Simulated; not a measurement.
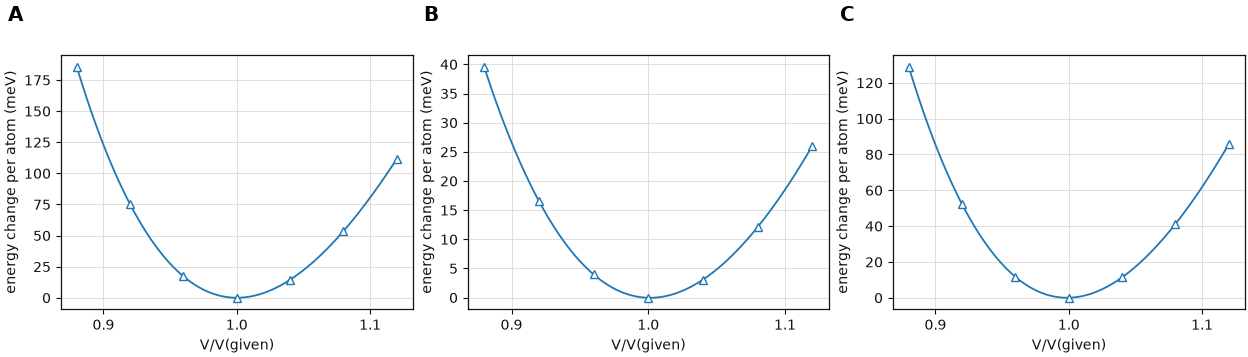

Each panel shows the energy change per atom against V/V(given) for one of these solids: Co, Fd-3m (No. 227), 13.7 Å³/atom; Pd, Im-3m (No. 229), 14.3 Å³/atom; Yb, Fm-3m (No. 225), 29.6 Å³/atom.

Computed with an electronic-structure code: plane-wave DFT, scalar-relativistic PAW made under PBE with cores redone for the functional, no dispersion; the given relaxed cell is scaled uniformly, energy at zero smearing counts from the unscaled cell, pressure at the given Fermi-Dirac smearing is positive in compression. Level: LDA, spin-polarised. The state reached is without moments.

Q: Match the panels to the solids.

A: A is Pd (energy change per atom from 0 meV to 186 meV, V0 14.27 Å³/atom, B0 221 GPa); B is Yb (energy change per atom from 0.00 meV to 39.57 meV, V0 29.66 Å³/atom, B0 23.9 GPa); C is Co (energy change per atom from 0 meV to 129 meV, V0 13.72 Å³/atom, B0 168 GPa).

For Co, limits of the calculation: search for a lower magnetic state is off.

For Pd, limits of the calculation: search for a lower magnetic state is off.

Cost: 21 timed runs behind this needed 2.5 to 21 s of wall time each (median 4.3 s), on 2 to 4 threads of Arm Neoverse V1 (where recorded). Some hosts were shared, and the program was a development build.
